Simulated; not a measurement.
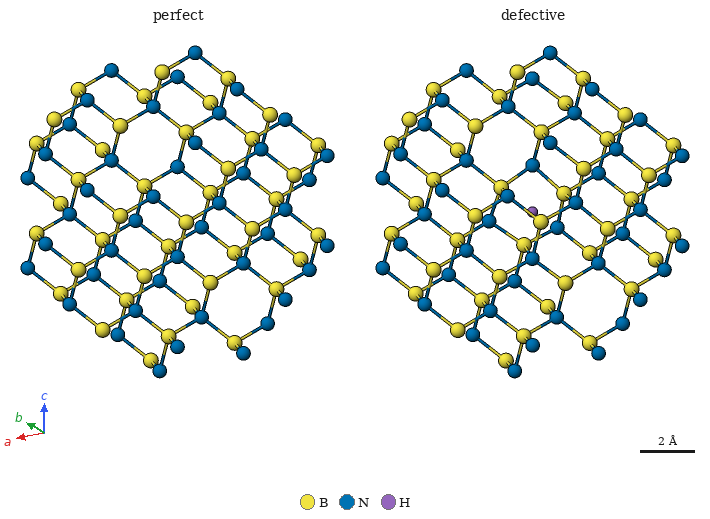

Left: perfect BN. Right: the same region with one point defect, after relaxing the atoms in a supercell of 64 sites. The picture is a ball-and-stick view of the atoms within 6.0 Å of one point, in a slice 4.2 Å thick across the line of sight, seen from a free direction.

Level of theory: DFT, PBEsol, PAW, plane waves. Set-up: plane-wave cutoff 420 eV; k-point mesh 1 × 1 × 1; mesh shifted by (0.25, 0.25, 0.25); no spin polarisation. Fermi-Dirac smearing of 0.01 eV. A uniform background neutralises the charged cell. The axes drawn are those of the host's conventional cell.

Which defect is it?

An extra hydrogen atom is put between the host's atoms (an interstitial).

The charge state of the cell is −1.

What does the relaxation do around it?

The H atom starts at a place that has, in the undisturbed host, about 4 B at 1.56 Å, 6 N at 1.80 to 1.81 Å around it and ends with 4 B at 1.47 to 1.49 Å. Of the host's atoms, a boron atom moves furthest from its site, by 0.08 Å.

Limits of the set-up: the periodic images lie only 7.2 Å apart, so the values are limited by the cell's size; the cell is charged, on a uniform background, and energies carry no finite-size correction.

The PBEsol relaxation behind this (65 atoms in its input) took 3.3 s (wall time) on one NVIDIA GB200 GPU, with 8 threads of Arm Neoverse V2. The command was `dft run in.yaml --threads 8 --pin off --max-ram 118750MiB --runs-dir r --events-out ev --progress --plain --backend cuda --devices 0, --max-vram 170GiB`. The machine was shared with other jobs. The program was a development build.
